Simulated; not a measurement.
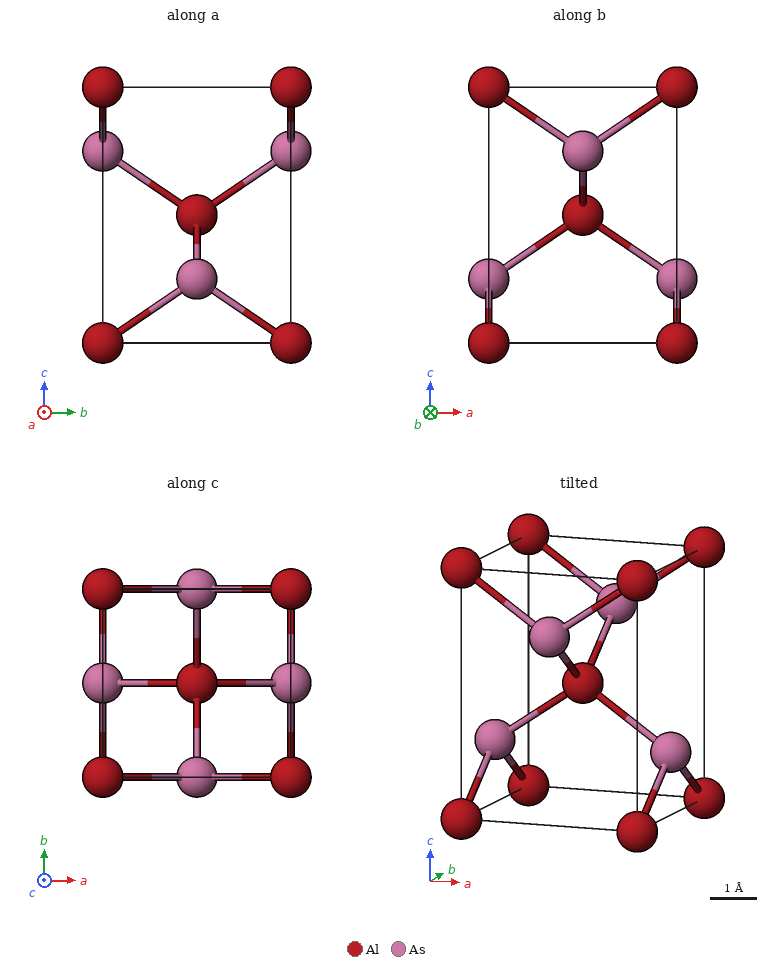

A ball-and-stick rendering, viewed along the a axis, along the b axis, along the c axis and slightly off an axis. The conventional unit cell is outlined; an atom on or near a face, edge or corner is repeated at each equivalent position.

Lattice parameters: a = 4.095 Å, b = 4.095 Å, c = 5.568 Å, α = 90.00°, β = 90.00°, γ = 90.00°.

Q: Give the structure in the form of a table of Wyckoff sites.

A: Space group I-4m2 (No. 119).
```tsv
atom	site	x	y	z
Al	2a	0.0000	0.0000	0.0000
As	2c	0.5000	0.0000	0.7500
```

The structure comes from a structure type filled with these elements by a generator (whether the compound takes this form wasn't checked). The cell was then strained or its atoms displaced on purpose. An electronic-structure calculation with the program was run on it.

Time and hardware: the run behind this (2 atoms in its input) took 14 s of wall time on one NVIDIA H100 GPU, with 2 threads of AMD EPYC 7R13 (Zen 3). The host was shared, and the program was a development build.
